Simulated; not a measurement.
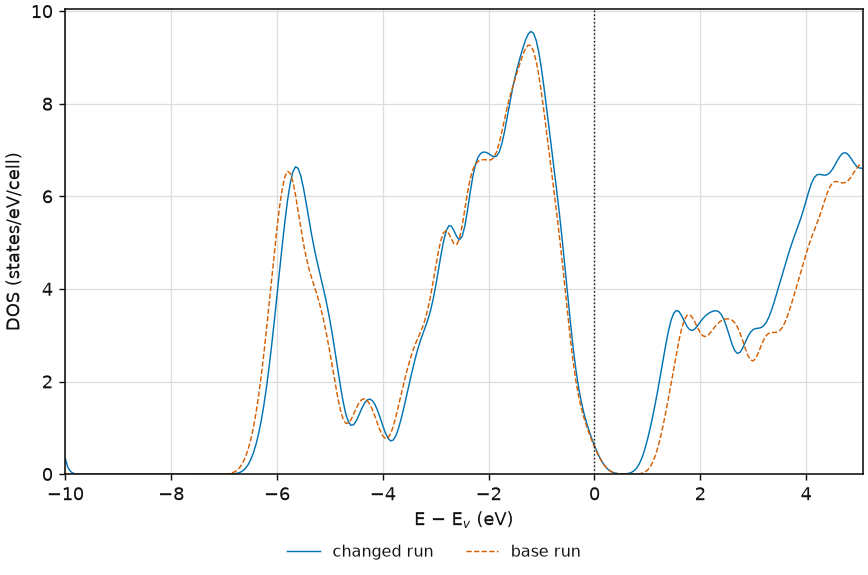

Densities of states of two runs on TlGaSe$_{2}$, space group P1 (No. 1), 8 atoms in the cell, each from its own valence-band top, built from the levels of each run's k mesh with Gaussians 0.4 eV wide, which blur the band edges.

Input of the base run:

```
crystal:
  lattice:
    - [0.10345184, -0.03940975, 6.68194695]
    - [4.24126136, -4.11649494, 3.42867697]
    - [4.00847591, 3.98716133, -3.30165756]
  atoms:
    - { symbol: Ga, position: [0.762552, 0.494124, 0.507892] }
    - { symbol: Ga, position: [0.25624, 0.498831, 0.501479] }
    - { symbol: Se, position: [0.680623, 0.49561, 0.845233] }
    - { symbol: Se, position: [0.172378, 0.155193, 0.502586] }
    - { symbol: Se, position: [0.319119, 0.507314, 0.157711] }
    - { symbol: Se, position: [0.828951, 0.835845, 0.499958] }
    - { symbol: Tl, position: [0.238654, 0.009553, 0.992631] }
    - { symbol: Tl, position: [0.75856, 0.995787, 0.998159] }
kpoints:
  mp_grid: { grid: [4, 3, 3], shift: [0.5, 0.5, 0.0] }
magnetization:
  spin_polarized: false
scf:
  occupations: { method: fermi_dirac }
hamiltonian:
  pseudopotentials: { kind: paw }
  xc: r2scan
basis:
  ecutwfc: 500
output:
  forces: true
  stress: true
  eigenvalues: true
  write_density: true
  write_potential: true
  elf: true
  volumetric_format: npy
```

Run as:
```bash
dft run input.yaml --threads 1 --pin off --max-ram 2560MiB --backend cpu --events-out ev --progress --plain --runs-dir out
```

The second run changes hamiltonian.xc from r2scan to rpbe.

Q: What does the change do to the electronic structure?

A: The base run has a gap of 1.34 eV on its mesh; the changed run has a gap of 1.09 eV on its mesh.

On the base run: The structure was built from a prototype or by substitution, so it need not be a known phase. The atoms aren't at rest in this cell (largest force 1.5 eV/Å), so the relaxed material can differ. Spin-orbit coupling is left out, which matters for Tl.

Timing: of two timed runs behind this (inputs of 8 atoms), the shorter took 88 s of wall time and the longer 2.5 min, on one thread of Arm Neoverse N1. The hosts were shared, so the times are rough. The program was a development build.
